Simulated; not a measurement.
## Geometry relaxation of Ge64 (part 1 of 2)

System: Ge64 (Fd-3m, 64 atoms in the cell).
Method: DFT, HSE06, PAW, plane waves (unnamed code).

The structure was built on a prototype by a generator.

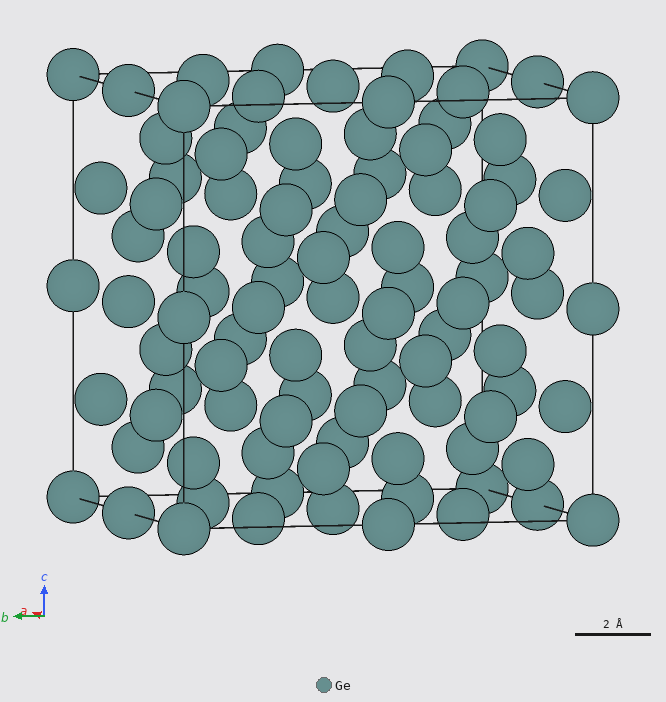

The input geometry (spheres-only view of the cell of the calculation, seen at an oblique angle).

Key numbers

- outcome: converged
- space group (tolerance 0.01 Å): Fd-3m (227)
- electrons treated: 896
- free energy: −274926.5713 eV
- Fermi energy: 8.555 eV
- largest force (length of the vector) at the end: under 0.001 eV/Å
- final cell: a = 11.351 Å, b = 11.351 Å, c = 11.351 Å, α = 90.00°, β = 90.00°, γ = 90.00°
- hardware: 1 × NVIDIA GB300 Max-Q, 8 threads of Arm Neoverse-V2, 80 GiB of memory available, shared host
- wall time: 60 s (CPU time 3.7 min)
- peak memory: 5.5 GiB

The k-point mesh may be coarse for a cell of this size, so the results may not be converged.

The input
```yaml
crystal:
  lattice:
    - [11.351184, 0.000000, 0.000000]
    - [0.000000, 11.351184, 0.000000]
    - [0.000000, 0.000000, 11.351184]
  atoms:
    - { symbol: Ge, position: [0.000000, 0.000000, 0.000000] }
    - { symbol: Ge, position: [0.000000, 0.000000, 0.500000] }
    - { symbol: Ge, position: [0.000000, 0.500000, 0.000000] }
    - { symbol: Ge, position: [0.000000, 0.500000, 0.500000] }
    - { symbol: Ge, position: [0.500000, 0.000000, 0.000000] }
    - { symbol: Ge, position: [0.500000, 0.000000, 0.500000] }
    - { symbol: Ge, position: [0.500000, 0.500000, 0.000000] }
    - { symbol: Ge, position: [0.500000, 0.500000, 0.500000] }
    - { symbol: Ge, position: [0.125000, 0.125000, 0.125000] }
    - { symbol: Ge, position: [0.125000, 0.125000, 0.625000] }
    - { symbol: Ge, position: [0.125000, 0.625000, 0.125000] }
    - { symbol: Ge, position: [0.125000, 0.625000, 0.625000] }
    - { symbol: Ge, position: [0.625000, 0.125000, 0.125000] }
    - { symbol: Ge, position: [0.625000, 0.125000, 0.625000] }
    - { symbol: Ge, position: [0.625000, 0.625000, 0.125000] }
    - { symbol: Ge, position: [0.625000, 0.625000, 0.625000] }
    - { symbol: Ge, position: [0.250000, 0.250000, 0.000000] }
    - { symbol: Ge, position: [0.250000, 0.250000, 0.500000] }
    - { symbol: Ge, position: [0.250000, 0.750000, 0.000000] }
    - { symbol: Ge, position: [0.250000, 0.750000, 0.500000] }
    - { symbol: Ge, position: [0.750000, 0.250000, 0.000000] }
    - { symbol: Ge, position: [0.750000, 0.250000, 0.500000] }
    - { symbol: Ge, position: [0.750000, 0.750000, 0.000000] }
    - { symbol: Ge, position: [0.750000, 0.750000, 0.500000] }
    - { symbol: Ge, position: [0.375000, 0.375000, 0.125000] }
    - { symbol: Ge, position: [0.375000, 0.375000, 0.625000] }
    - { symbol: Ge, position: [0.375000, 0.875000, 0.125000] }
    - { symbol: Ge, position: [0.375000, 0.875000, 0.625000] }
    - { symbol: Ge, position: [0.875000, 0.375000, 0.125000] }
    - { symbol: Ge, position: [0.875000, 0.375000, 0.625000] }
    - { symbol: Ge, position: [0.875000, 0.875000, 0.125000] }
    - { symbol: Ge, position: [0.875000, 0.875000, 0.625000] }
    - { symbol: Ge, position: [0.250000, 0.000000, 0.250000] }
    - { symbol: Ge, position: [0.250000, 0.000000, 0.750000] }
    - { symbol: Ge, position: [0.250000, 0.500000, 0.250000] }
    - { symbol: Ge, position: [0.250000, 0.500000, 0.750000] }
    - { symbol: Ge, position: [0.750000, 0.000000, 0.250000] }
    - { symbol: Ge, position: [0.750000, 0.000000, 0.750000] }
    - { symbol: Ge, position: [0.750000, 0.500000, 0.250000] }
    - { symbol: Ge, position: [0.750000, 0.500000, 0.750000] }
    - { symbol: Ge, position: [0.375000, 0.125000, 0.375000] }
    - { symbol: Ge, position: [0.375000, 0.125000, 0.875000] }
    - { symbol: Ge, position: [0.375000, 0.625000, 0.375000] }
    - { symbol: Ge, position: [0.375000, 0.625000, 0.875000] }
    - { symbol: Ge, position: [0.875000, 0.125000, 0.375000] }
    - { symbol: Ge, position: [0.875000, 0.125000, 0.875000] }
    - { symbol: Ge, position: [0.875000, 0.625000, 0.375000] }
    - { symbol: Ge, position: [0.875000, 0.625000, 0.875000] }
    - { symbol: Ge, position: [0.000000, 0.250000, 0.250000] }
    - { symbol: Ge, position: [0.000000, 0.250000, 0.750000] }
    - { symbol: Ge, position: [0.000000, 0.750000, 0.250000] }
    - { symbol: Ge, position: [0.000000, 0.750000, 0.750000] }
    - { symbol: Ge, position: [0.500000, 0.250000, 0.250000] }
    - { symbol: Ge, position: [0.500000, 0.250000, 0.750000] }
    - { symbol: Ge, position: [0.500000, 0.750000, 0.250000] }
    - { symbol: Ge, position: [0.500000, 0.750000, 0.750000] }
    - { symbol: Ge, position: [0.125000, 0.375000, 0.375000] }
    - { symbol: Ge, position: [0.125000, 0.375000, 0.875000] }
    - { symbol: Ge, position: [0.125000, 0.875000, 0.375000] }
    - { symbol: Ge, position: [0.125000, 0.875000, 0.875000] }
    - { symbol: Ge, position: [0.625000, 0.375000, 0.375000] }
    - { symbol: Ge, position: [0.625000, 0.375000, 0.875000] }
    - { symbol: Ge, position: [0.625000, 0.875000, 0.375000] }
    - { symbol: Ge, position: [0.625000, 0.875000, 0.875000] }
kpoints:
  mp_grid: { grid: [1, 1, 1] }
hamiltonian:
  xc: hse06
scf:
  occupations: { method: fermi_dirac, width: 0.01 }
relax:
  f_tol: 0.03
  max_steps: 80
  escape_saddle: false
  adjacent_minimum: "off"
output:
  forces: true
  eigenvalues: true
  populations: true
  eigenstates: { kpoints: [[0, 0, 0]], e_range: [-6.0, 6.0], localisation: true }
```

What the program printed
```
Pseudopotentials: kind: paw
Functional definition: HSE06
  parameter a = 0.25
  parameter omega = 0.11/bohr
  exchange = pbe_x - a*pbe_x_sr(omega) + a*exact_x_sr(omega)
  correlation = pbe_c
Crystal: 64 atoms, lattice volume = 1462.593 Å³
Basis set: ecut = 420 eV, 28425 PW (Γ), exchange–correlation on 160×160×160 points (8 copies of the dense FFT grid, shifted against one another)
Bands: 538, of which v1, the nominal top of the filled ones, is band 448 counted from 1 (447 counted from 0)
Symmetry: 1536 space group operations
Space group: Fd-3m (ITA 227), of the structure as read, at distance tolerance 1.1e-4 Å
k-points: 1
Non-local potential: Ge, projectors of the file, l = 0: 2, l = 1: 2, l = 2: 3, l = 3: 1
PAW form: soft (Blöchl's): semilocal exchange-correlation on the pseudo side does not see the compensation charge
PAW frozen core: Ge, regenerated for the run's functional, and the local potential with it (the file was generated under x = pbe(κ = 0.804, μ = 0.2195149727645171), c = pbe(β = 0.06672455060314922))
PAW one-centre angular grid: Ge, 590 points (default); XC on 64 Gauss nodes
Initial density: superposition of atomic densities (neutral atoms: chi_scale 0, normalization atom), corrected by the library's trained network
Initial wavefunctions: pseudopotential atomic-orbital guess
Functional: x = pbe(κ = 0.804, μ = 0.2195149727645171), c = pbe(β = 0.06672455060314922), warm-up for x = pbe(κ = 0.804, μ = 0.2195149727645171) + 0.25 (exact − pbe) at short range (hse, ω = 0.20786987370883472 Å⁻¹), c = pbe(β = 0.06672455060314922); HSE06 as pw.x's `hse` composes it (authors' and Libxc's form: `xc: wpbeh`)
SCF iter   1: F=—  HF=-274869.205251 eV  |F-HF|=—  |Δ(HF+E_count)|=         —  Δρ=1.34e-3  dr2=3.83e-2  ethr=1.77e-3  ⟨swp⟩=8.0  Hψ=2036  notcnv=0
preconditioner: auto → none  [insulator: Δε(μ)=0.155 eV  Ē_g=22.563 eV  σ=0.010 eV  W_gap=0.67  n_scr=388 (ndim 8)  ℏωp=29.1 eV  f_vac=0.076  D(μ)=133.91/eV (n_scr^D=1742)]
SCF iter   2: F=—  HF=-274869.221830 eV  |F-HF|=—  |Δ(HF+E_count)|=   1.66e-2  Δρ=6.88e-4  dr2=8.50e-3  ethr=4.28e-6  ⟨swp⟩=20.0  Hψ=2114  notcnv=3  defer=3
iter 3 solved again at ethr=1.85e-8 eV; its pass at ethr=9.49e-7 eV (dr2=1.65e-4 eV) is discarded
SCF iter   3: F=—  HF=-274869.221082 eV  |F-HF|=—  |Δ(HF+E_count)|=   7.48e-4  Δρ=1.56e-4  dr2=1.65e-4  ethr=1.85e-8  ⟨swp⟩=3.0  Hψ=2588  notcnv=0
SCF iter   4: F=—  HF=-274869.220750 eV  |F-HF|=—  |Δ(HF+E_count)|=   3.33e-4  Δρ=5.91e-5  dr2=4.91e-5  ethr=1.84e-8  ⟨swp⟩=4.0  Hψ=1521  notcnv=0
SCF iter   5: F=—  HF=-274869.220764 eV  |F-HF|=—  |Δ(HF+E_count)|=   1.40e-5  Δρ=4.43e-5  dr2=5.25e-5  ethr=5.48e-9  ⟨swp⟩=4.0  Hψ=1126  notcnv=0
SCF iter   6: F=—  HF=-274869.220748 eV  |F-HF|=—  |Δ(HF+E_count)|=   1.53e-5  Δρ=2.06e-5  dr2=1.09e-5  ethr=5.48e-9  ⟨swp⟩=2.0  Hψ=987  notcnv=0
SCF iter   7: F=—  HF=-274869.220745 eV  |F-HF|=—  |Δ(HF+E_count)|=   3.35e-6  Δρ=2.60e-6  dr2=1.61e-7  ethr=1.22e-9  ⟨swp⟩=3.0  Hψ=1116  notcnv=0
SCF iter   8: F=—  HF=-274869.220745 eV  |F-HF|=—  |Δ(HF+E_count)|=   1.18e-8  Δρ=5.28e-7  dr2=2.18e-9  ethr=1.79e-11  ⟨swp⟩=4.0  Hψ=1452  notcnv=0
SCF iter   9: F=-274869.220745 eV  HF=-274869.220745 eV  |F-HF|=2.33e-10  |Δ(HF+E_count)|=   1.80e-9  Δρ=1.16e-7  dr2=1.70e-10  ethr=3.59e-12 (applied; sched 1.00e-12)  ⟨swp⟩=3.0  Hψ=993  notcnv=0
SCF 1 converged in 9 iterations: F = -274869.220745 eV  dr2 = 1.70e-10
  greatest PAW one-centre occupation: 0.998 electrons in one spin orbital (limit 2), on the Ge atom at site 63 (counted from 0), in its partial waves of l = 2
the semilocal start has a gap of 0.000 eV: under exact exchange another state, often on complex orbitals, can lie lower than the one that it leads to. A single point with scf.lower_state_search: full and scf.eigensolver.gamma_real: false can look for it
Initial density: handed on by an earlier stage of this run
Initial wavefunctions: those handed on with the density
Functional: x = pbe(κ = 0.804, μ = 0.2195149727645171) + 0.25 (exact − pbe) at short range (hse, ω = 0.20786987370883472 Å⁻¹), c = pbe(β = 0.06672455060314922); HSE06 as pw.x's `hse` composes it (authors' and Libxc's form: `xc: wpbeh`)
Exchange kernel: α = 0.2500, screened, ω = 0.2079 Å⁻¹, Wigner–Seitz truncation, v(0) = 960.2182 eV·Å³, q-mesh 1×1×1, nearest image of the exchange supercell L = 11.35 Å, pair-density grid 64×64×64, without the augmentation charges, whose exchange is taken in its separable form (sized by the pseudopotential files, 75×75×75 at the most), smooth part of the exchange summed in real space on grids 64×6
Frozen-core exchange: fock
iter 1 solved again at ethr=5.78e-5 eV; its pass at ethr=1.00e-1 eV (dr2=5.18e-1 eV) is discarded
SCF iter   1: F=—  HF=-274926.499848 eV  |F-HF|=—  |Δ(HF+E_count)|=         —  Δρ=1.40e-2  dr2=8.42e-1  ethr=5.78e-5  ⟨swp⟩=5.0  Hψ=3138  notcnv=0
eigensolver tolerance schedule calibrated: the retry pair's looser diagonalisation under-reported the residual by θ = 0.35 (0.11/decade); ethr = c·dr2/N_el runs at the constant in force after the calibration composes with the one it found (an armed cap, an earlier calibration), c = 8.5e-2
preconditioner: auto → none  [insulator: Δε(μ)=0.542 eV  Ē_g=25.769 eV  σ=0.010 eV  W_gap=1.00  n_scr=388 (ndim 8)  ℏωp=29.1 eV  f_vac=0.085  D(μ)=0.00/eV (n_scr^D=0)]
SCF iter   2: F=—  HF=-274925.928264 eV  |F-HF|=—  |Δ(HF+E_count)|=   5.72e-1  Δρ=4.40e-3  dr2=1.30e-1  ethr=5.78e-5  ⟨swp⟩=3.0  Hψ=1556  notcnv=0
SCF iter   3: F=—  HF=-274925.917370 eV  |F-HF|=—  |Δ(HF+E_count)|=   1.09e-2  Δρ=2.09e-3  dr2=6.14e-2  ethr=8.15e-6  ⟨swp⟩=3.0  Hψ=1094  notcnv=0
SCF iter   4: F=—  HF=-274925.916217 eV  |F-HF|=—  |Δ(HF+E_count)|=   1.15e-3  Δρ=3.38e-5  dr2=4.35e-2  ethr=1.65e-6  ⟨swp⟩=4.0  Hψ=1111  notcnv=0
SCF iter   5: F=—  HF=-274926.537631 eV  |F-HF|=—  |Δ(HF+E_count)|=   6.21e-1  Δρ=1.25e-3  dr2=7.47e-3  ethr=2.04e-9  ⟨swp⟩=6.0  Hψ=2668  notcnv=0
SCF iter   6: F=—  HF=-274926.533453 eV  |F-HF|=—  |Δ(HF+E_count)|=   4.18e-3  Δρ=2.20e-5  dr2=9.12e-4  ethr=2.04e-9  ⟨swp⟩=4.0  Hψ=1882  notcnv=0
SCF iter   7: F=-274926.541529 eV  HF=-274926.541594 eV  |F-HF|=6.48e-5  |Δ(HF+E_count)|=   8.14e-3  Δρ=1.45e-4  dr2=1.31e-4  ethr=3.74e-10  ⟨swp⟩=5.0  Hψ=2120  notcnv=0
SCF 2 stopped early in 7 iterations: F = -274926.541529 eV  dr2 = 1.31e-4
hybrid outer 1: dexx = +7.197e-1 eV, tail = 3.53e-3 eV
SCF iter   1: F=—  HF=-274926.571251 eV  |F-HF|=—  |Δ(HF+E_count)|=         —  Δρ=1.13e-4  dr2=7.47e-5  ethr=1.97e-6  ⟨swp⟩=3.0  Hψ=1152  notcnv=0
preconditioner: auto → none  [insulator: Δε(μ)=0.850 eV  Ē_g=25.589 eV  σ=0.010 eV  W_gap=1.00  n_scr=388 (ndim 8)  ℏωp=29.1 eV  f_vac=0.084  D(μ)=0.00/eV (n_scr^D=0)]
SCF iter   2: F=—  HF=-274926.571243 eV  |F-HF|=—  |Δ(HF+E_count)|=   8.14e-6  Δρ=1.24e-5  dr2=5.83e-6  ethr=7.91e-9  ⟨swp⟩=4.0  Hψ=1522  notcnv=0
SCF iter   3: F=—  HF=-274926.571242 eV  |F-HF|=—  |Δ(HF+E_count)|=   2.01e-7  Δρ=2.05e-6  dr2=4.61e-6  ethr=1.31e-10  ⟨swp⟩=4.0  Hψ=1185  notcnv=0
SCF iter   4: F=—  HF=-274926.571293 eV  |F-HF|=—  |Δ(HF+E_count)|=   5.04e-5  Δρ=1.07e-5  dr2=1.20e-6  ethr=5.69e-12  ⟨swp⟩=5.0  Hψ=1949  notcnv=0
SCF iter   5: F=—  HF=-274926.571293 eV  |F-HF|=—  |Δ(HF+E_count)|=   3.46e-7  Δρ=9.01e-7  dr2=1.19e-7  ethr=5.69e-12  ⟨swp⟩=4.0  Hψ=1516  notcnv=0
SCF iter   6: F=—  HF=-274926.571293 eV  |F-HF|=—  |Δ(HF+E_count)|=   1.96e-8  Δρ=2.92e-7  dr2=1.17e-7  ethr=5.74e-12 (applied; sched 1.00e-12)  ⟨swp⟩=3.0  Hψ=1306  notcnv=0
SCF iter   7: F=-274926.571294 eV  HF=-274926.571294 eV  |F-HF|=1.12e-8  |Δ(HF+E_count)|=   1.09e-6  Δρ=1.52e-6  dr2=2.98e-8  ethr=3.09e-12 (applied; sched 1.00e-12)  ⟨swp⟩=5.0  Hψ=1370  notcnv=0
SCF 3 converged in 7 iterations: F = -274926.571294 eV  dr2 = 2.98e-8
  Residual-converged pass: ⟨swp⟩=2.0  Hψ=769  notcnv=0  max |occ|·‖R‖ = 6.6e-6 eV (tolerance 6.7e-6 eV)  dr2=2.97e-8  dr2_onsite=1.13e-9  max |Δocc| = 0.0e0
  greatest PAW one-centre occupation: 0.998 electrons in one spin orbital (limit 2), on the Ge atom at site 55 (counted from 0), in its partial waves of l = 2
hybrid outer 2: dexx = +5.287e-5 eV, tail = 4.16e-7 eV, Δε = 5.58e-3 eV (about 1.17e-4 eV left of the loop's levels)
```
